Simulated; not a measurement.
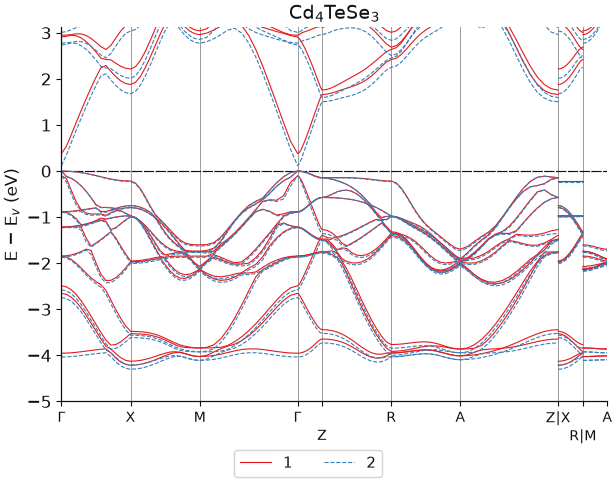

Band structures of Cd4TeSe3, space group P-4m2, 8 atoms in the cell, by two methods on the same cell. Each is counted from its own valence-band top.

Which curve is which? The methods: PBE, LDA.

1 is PBE; 2 is LDA. PBE gives a gap of 0.38 eV along the path and LDA gives a gap of 0.12 eV along the path.

Settings. PBE: DFT PBE, scalar-relativistic, plane waves, PAW, no spin polarisation, 8×8×4 k mesh, 420 eV cutoff, Gaussian smearing of 0.02 eV. LDA: DFT LDA, scalar-relativistic, plane waves, PAW, no spin polarisation, 8×8×4 k mesh, 420 eV cutoff.

The structure is an invented one, so it need not be a known or stable phase. Spin-orbit coupling is left out, which matters for Te.

Timing: two timed runs behind this (inputs of 8 atoms) needed 13 min of wall time each, on one thread of Intel Xeon at 2.5 GHz (Skylake/Cascade Lake). The hosts were shared, and the program was a development build.
